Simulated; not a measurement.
System: LuH$_{3}$, space group Pm-3m, 4 atoms in the cell.

```xyz
4
Lattice="3.2203 0.0000 0.0000 0.0000 3.2203 0.0000 0.0000 0.0000 3.2203" Properties=species:S:1:pos:R:3 pbc="T T T"
Lu    0.0000    0.0000    0.0000
H     0.0000    1.6101    1.6101
H     1.6101    0.0000    1.6101
H     1.6101    1.6101    0.0000
```

Computed with an electronic-structure code: DFT PBE, scalar-relativistic, plane waves, PAW, no spin polarisation, 12×12×12 k mesh, 420 eV cutoff, Gaussian smearing of 0.02 eV.

Predict the main features of the band structure and density of states. The path is Γ–X–M–Γ–R–X|R–M.

A metal: 2 bands cross the Fermi level along this path. The last band that the electron count would fill rises to 0.59 eV above the Fermi level between R and X, leaving holes there, and the next band dips to 0.42 eV below it at M, holding electrons: an overlap of 1.01 eV. Bands cross the Fermi level on Γ–X, X–M, M–Γ, R–X and R–M, and not on Γ–R. At M the nearest levels lie 0.42 eV below and 3.78 eV above the Fermi level.

The structure is an invented one, so it need not be a known or stable phase. Spin-orbit coupling is left out, which matters for Lu.

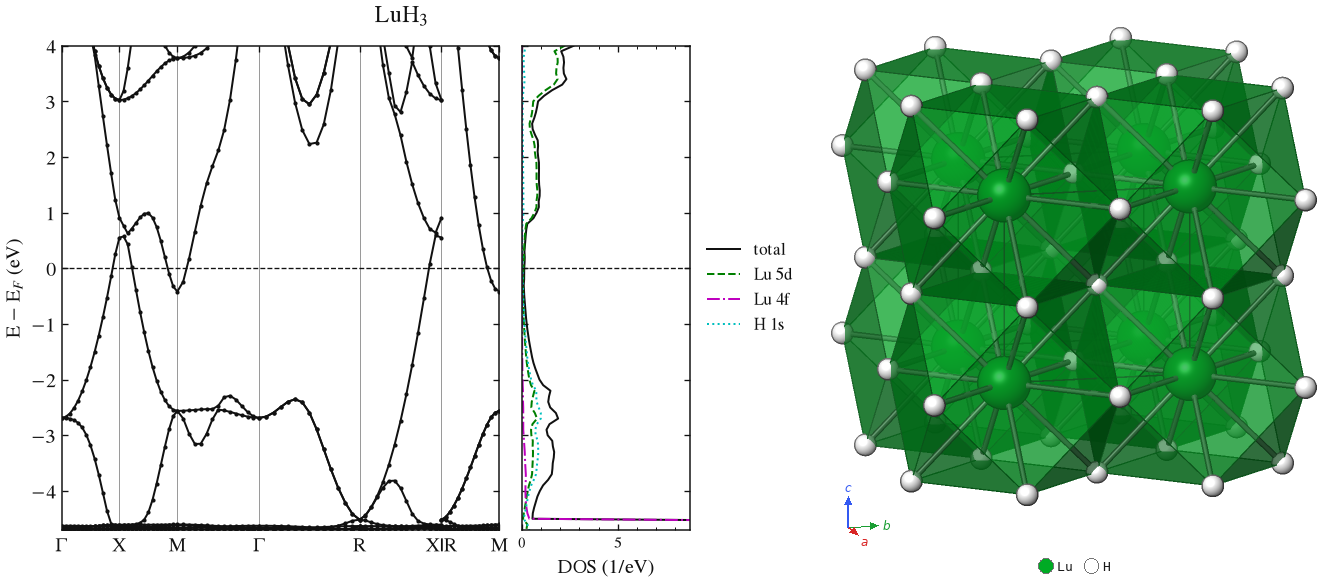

Band structure and density of states, beside the structure. Energies are counted from the Fermi level. The partial curves are projected on Löwdin-orthogonalised atomic shells.

The PBE single point behind this (4 atoms in its input) took 17 s (wall time) on one thread of Intel Xeon 6975P-C (Granite Rapids), with a peak memory of 0.38 GiB. The command was `dft run input.yaml --threads 1 --pin off --max-ram 2048MiB --backend cpu --events-out ev --progress --plain --runs-dir out`. The host was shared with other jobs. The program was a development build.
